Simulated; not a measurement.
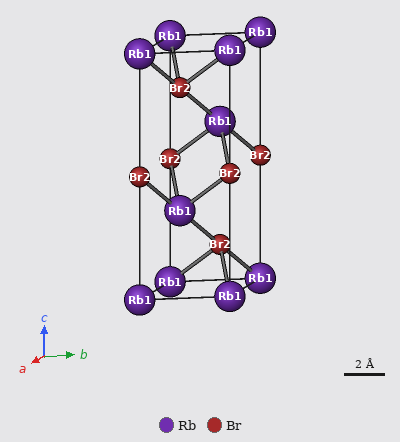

Fig. 1: The structure (ball-and-stick view of the cell 3 times as large as that of the calculation, set on its symmetry axes, seen slightly off an axis; atoms are numbered from 1 in the order of the input).

**RbBr: a changed input and its effect**

System: RbBr (R-3m, 2 atoms in the cell).
Method of the first run: DFT, PBE, plane waves, PAW, no spin polarisation.

The structure was built on a prototype by a generator. The geometry comes from this level: r2SCAN (a point of a series of strains). Text and figures count atoms from 1; the logs count them from 0 in places.

The input, the first run:
```yaml
crystal:
  lattice:
    - [0.2615355565, 3.5385917975, 3.5385917975]
    - [3.5385917975, 0.2615355565, 3.5385917975]
    - [3.5385917975, 3.5385917975, 0.2615355565]
  atoms:
    - { symbol: Rb, position: [0.0, 0.0, 0.0] }
    - { symbol: Br, position: [0.5, 0.5, 0.5] }
kpoints:
  mp_grid: { grid: [6, 6, 6] }
  band_path:
    path:
      - [0.0, 0.0, 0.0]
      - [0.5, 0.0, 0.5]
      - [0.625, 0.25, 0.625]
      - [0.375, 0.375, 0.75]
      - [0.5, 0.5, 0.5]
      - [0.5, 0.25, 0.75]
    npoints: 1
hamiltonian:
  xc: pbe
scf:
  occupations: { method: fermi_dirac, width: 0.02 }
  n_extra_bands: 4
output:
  forces: true
  stress: true
  eigenvalues: true
```

Hardware: 4 threads of an Arm (aarch64) CPU, shared host.

Output, shortened to warnings, some set-up lines, iterations and results (the first run):
```
Basis set: ecut = 420 eV, 1581 PW (Γ), exchange–correlation on 72×72×72 points (8 copies of the dense FFT grid, shifted against one another)
Symmetry: 12 space group operations
k-points: 32 of 216
Initial density: superposition of atomic densities (neutral atoms: chi_scale 0, normalization atom), corrected by the library's trained network
[...]
SCF iter   1: F=—  HF=-6054.022908 eV  |F-HF|=—  |Δ(HF+E_count)|=         —  Δρ=1.96e-4  dr2=3.57e-5  ethr=1.77e-3  ⟨swp⟩=8.2  Hψ=2793  notcnv=0
SCF iter   2: F=—  HF=-6054.023125 eV  |F-HF|=—  |Δ(HF+E_count)|=   2.17e-4  Δρ=9.35e-5  dr2=9.99e-6  ethr=2.23e-7  ⟨swp⟩=3.3  Hψ=1240  notcnv=0
SCF iter   3: F=—  HF=-6054.023147 eV  |F-HF|=—  |Δ(HF+E_count)|=   2.22e-5  Δρ=8.02e-5  dr2=7.72e-6  ethr=6.24e-8  ⟨swp⟩=2.0  Hψ=612  notcnv=0
SCF iter   4: F=—  HF=-6054.023144 eV  |F-HF|=—  |Δ(HF+E_count)|=   2.78e-6  Δρ=2.74e-5  dr2=6.49e-7  ethr=4.83e-8  ⟨swp⟩=2.0  Hψ=472  notcnv=0
SCF iter   5: F=-6054.023144 eV  HF=-6054.023144 eV  |F-HF|=4.76e-8  |Δ(HF+E_count)|=   1.46e-8  Δρ=9.18e-6  dr2=7.39e-8  ethr=4.06e-9  ⟨swp⟩=2.0  Hψ=484  notcnv=0
SCF iter   6: F=-6054.023144 eV  HF=-6054.023144 eV  |F-HF|=2.12e-9  |Δ(HF+E_count)|=   1.44e-8  Δρ=1.91e-6  dr2=3.05e-9  ethr=4.62e-10  ⟨swp⟩=3.2  Hψ=1509  notcnv=0
SCF 1 converged in 6 iterations: F = -6054.023144 eV  dr2 = 3.05e-9
NSCF: frozen V_eff on 6 k-points
SCF converged after 6 iterations
Free energy (F): -6054.023144 eV
Harris-Foulkes:  -6054.023144 eV  (|F-HF|=2.12e-9)
Internal energy: -6054.023144 eV  (E = F + TS)
E sigma→0 (E₀):  -6054.023144 eV
Fermi energy:    3.619910 eV
--- Per-component energies (eV) ---
  E_band       = -104.689835
  E_kinetic    = 327.585916
  E_local      = -790.099536  (includes V_loc(G=0)·N_el)
  E_nonlocal   = 243.454665
  E_hartree    = 202.529657
  E_xc         = -396.429651
  E_vxc        = -242.178575  (∫ρ·V_xc dr)
  E_paw        = -4864.577189  (= ΣΔE_a)
  E_vpaw       = -48.510883  (= ΣTr[D̂ρ^β])
  E_aug_tail   = -0.000001  (compensation charges beyond the density's cutoff)
  E_ewald      = -776.487005
  E_smearing   = -0.000000  (= −TS)
  E_closure    = -0.000000  (closes the sum)
  Σ components = -6054.023144   (vs F -6054.023144, Δ=0.00e0)
--- Forces (eV/Å), atoms counted from 1 ---
  atom   1  Rb     0.00000000    -0.00000000    -0.00000000
  atom   2  Br     0.00000000    -0.00000000    -0.00000000
  max |Σ_I F_I| component: 6.51e-30 eV/Å
--- Stress (GPa, compression-positive) ---
        1.252160      -0.351317      -0.351317
       -0.351317       1.252160      -0.351317
       -0.351317      -0.351317       1.252160
  P = ⅓ Tr σ = 1.2522 GPa (12.522 kbar)
```

The input of the second run differs as follows (lines with − go, lines with + come):
```diff
-  xc: pbe
+  xc: r2scan
-  occupations: { method: fermi_dirac, width: 0.02 }
+  occupations: { method: fixed }
```

What does this change do to the results?

The total energies belong to different methods, so their difference says nothing on which is more stable or more accurate. The gap on the mesh goes from 4.28 to 4.88 eV. The pressure goes from 1.25 to 0.72 GPa. The functional changes from PBE to r2SCAN. The number of SCF iterations is the same. The default cutoff goes from 420 to 500 eV with the change. The plane waves at Γ go from 1581 to 2019.

Output, shortened to warnings, some set-up lines, iterations and results (the second run):
```
Basis set: ecut = 500 eV, 2019 PW (Γ), exchange–correlation on 160×160×160 points (64 copies of the dense FFT grid, shifted against one another)
Symmetry: 12 space group operations
k-points: 32 of 216
Initial density: superposition of atomic densities (neutral atoms: chi_scale 0, normalization atom), corrected by the library's trained network
[...]
SCF iter   1: F=—  HF=-6074.787281 eV  |F-HF|=—  |Δ(HF+E_count)|=         —  Δρ=2.57e-3  dr2=2.62e-3  dr2_τ=2.93e-3  ethr=1.77e-3  ⟨swp⟩=6.3  Hψ=2282  notcnv=0  defer=62
SCF iter   2: F=—  HF=-6074.804299 eV  |F-HF|=—  |Δ(HF+E_count)|=   1.70e-2  Δρ=1.41e-3  dr2=4.57e-4  dr2_τ=9.59e-5  ethr=1.64e-5  ⟨swp⟩=3.1  Hψ=1032  notcnv=0  defer=64
SCF iter   3: F=—  HF=-6074.804561 eV  |F-HF|=—  |Δ(HF+E_count)|=   2.62e-4  Δρ=3.20e-4  dr2=4.14e-5  dr2_τ=1.11e-5  ethr=2.86e-6  ⟨swp⟩=3.0  Hψ=672  notcnv=0  defer=64
SCF iter   4: F=—  HF=-6074.804570 eV  |F-HF|=—  |Δ(HF+E_count)|=   9.88e-6  Δρ=2.10e-5  dr2=4.46e-7  dr2_τ=8.22e-8  ethr=2.59e-7  ⟨swp⟩=2.0  Hψ=514  notcnv=0  defer=64
SCF iter   5: F=-6074.804571 eV  HF=-6074.804571 eV  |F-HF|=2.67e-8  |Δ(HF+E_count)|=   4.81e-7  Δρ=6.56e-6  dr2=1.81e-8  dr2_τ=7.72e-9  ethr=2.79e-9  ⟨swp⟩=2.0  Hψ=608  …
SCF iter   6: F=-6074.804571 eV  HF=-6074.804571 eV  |F-HF|=6.02e-10  |Δ(HF+E_count)|=   3.20e-8  Δρ=1.85e-6  dr2=1.14e-9  dr2_τ=6.16e-10  ethr=1.13e-10  ⟨swp⟩=7.5  Hψ=2684  …
SCF 1 converged in 6 iterations: F = -6074.804571 eV  dr2 = 1.14e-9
NSCF: frozen V_eff on 6 k-points
SCF converged after 6 iterations
Free energy (F): -6074.804571 eV
Harris-Foulkes:  -6074.804571 eV  (|F-HF|=6.02e-10)
Internal energy: -6074.804571 eV  (E = F + TS)
E sigma→0 (E₀):  -6074.804571 eV
Fermi energy:    1.070138 eV
--- Per-component energies (eV) ---
  E_band       = -114.781699
  E_kinetic    = 328.616533
  E_local      = -789.727812  (includes V_loc(G=0)·N_el)
  E_nonlocal   = 242.057237
  E_hartree    = 202.818004
  E_xc         = -376.854811
  E_vxc        = -267.456301  (∫ρ·V_xc dr)
  E_paw        = -4904.921594  (= ΣΔE_a)
  E_vpaw       = -48.079545  (= ΣTr[D̂ρ^β])
  E_aug_tail   = -0.000000  (compensation charges beyond the density's cutoff)
  E_vtau       = 14.172568  (kinetic-family band-sum trace: ∫τ·v_τ [+ j·A + Jᵃ·Aᵃ] dr)
  E_ewald      = -776.487005
  E_core_change = -0.305121  (= ΣΔE_core)
  E_smearing   = -0.000000  (= −TS)
  E_closure    = 0.000000  (closes the sum)
  Σ components = -6074.804571   (vs F -6074.804571, Δ=0.00e0)
--- Forces (eV/Å), atoms counted from 1 ---
  atom   1  Rb     0.00000000     0.00000000    -0.00000000
  atom   2  Br     0.00000000    -0.00000000     0.00000000
  max |Σ_I F_I| component: 1.26e-29 eV/Å
--- Stress (GPa, compression-positive) ---
        0.715688      -0.353887      -0.353887
       -0.353887       0.715688      -0.353887
       -0.353887      -0.353887       0.715688
  P = ⅓ Tr σ = 0.7157 GPa (7.157 kbar)
```

The two runs side by side:

```csv
quantity,the first run,the second run
outcome,converged,converged
free energy per atom (eV),−3027.0116,−3037.4023
gap on the mesh (eV),4.28,4.88
pressure (GPa),1.25,0.72
largest force (eV/Å),0.000,0.000
SCF iterations,6,6
irreducible k-points,32,32
plane waves at Γ,1581,2019
wall time (shared host),0.82 s,2.2 s
```
